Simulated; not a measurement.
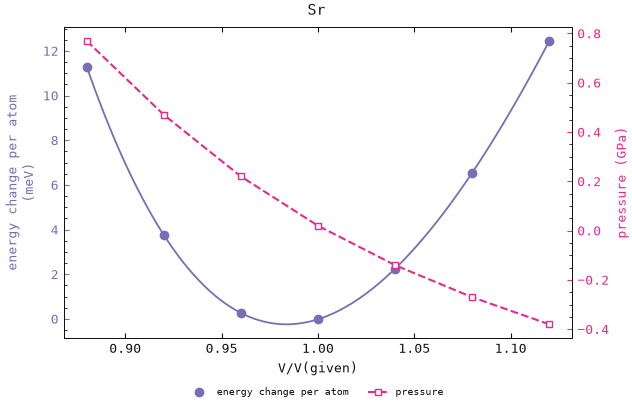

The plot gives the computed energy change per atom and pressure against V/V(given) for Sr, space group Pm-3m (No. 221).

Cell as given: a = 3.966 Å, b = 3.966 Å, c = 3.966 Å, α = 90.00°, β = 90.00°, γ = 90.00°; 1 atom.

Calculation: plane-wave DFT, scalar-relativistic PAW made under PBE with cores redone for the functional, no dispersion; the given relaxed cell is scaled uniformly, energy at zero smearing counts from the unscaled cell, pressure at the given Fermi-Dirac smearing is positive in compression. Level: BLYP, no spin polarisation.

- wave cutoff: 420 eV
- smearing width: 0.1 eV
- k mesh: 9×9×9

V(given) is 62.40 Å³/atom; the printed pressures vanish at a volume slightly off the minimum of the energy fit, as a finite basis (Pulay stress) and smearing make them.

How stiff is the solid, and where is its volume at rest?

Answer. A third-order Birch–Murnaghan fit gives V0 = 61.38 Å³/atom, B0 = 4.4 GPa and B′ = 4.6.

Read off the course of the pressure.

Answer. It falls from 0.77 GPa at V/V(given) 0.88 to −0.38 GPa at 1.12, and changes sign near 1.00.

Timing: 7 timed runs behind this (BLYP equation of state) took 0.49 to 0.71 s of wall time each (median 0.57 s), on 2 threads of Intel Xeon 6975P-C (Granite Rapids). The hosts were shared, so the times are rough. The program was a development build.
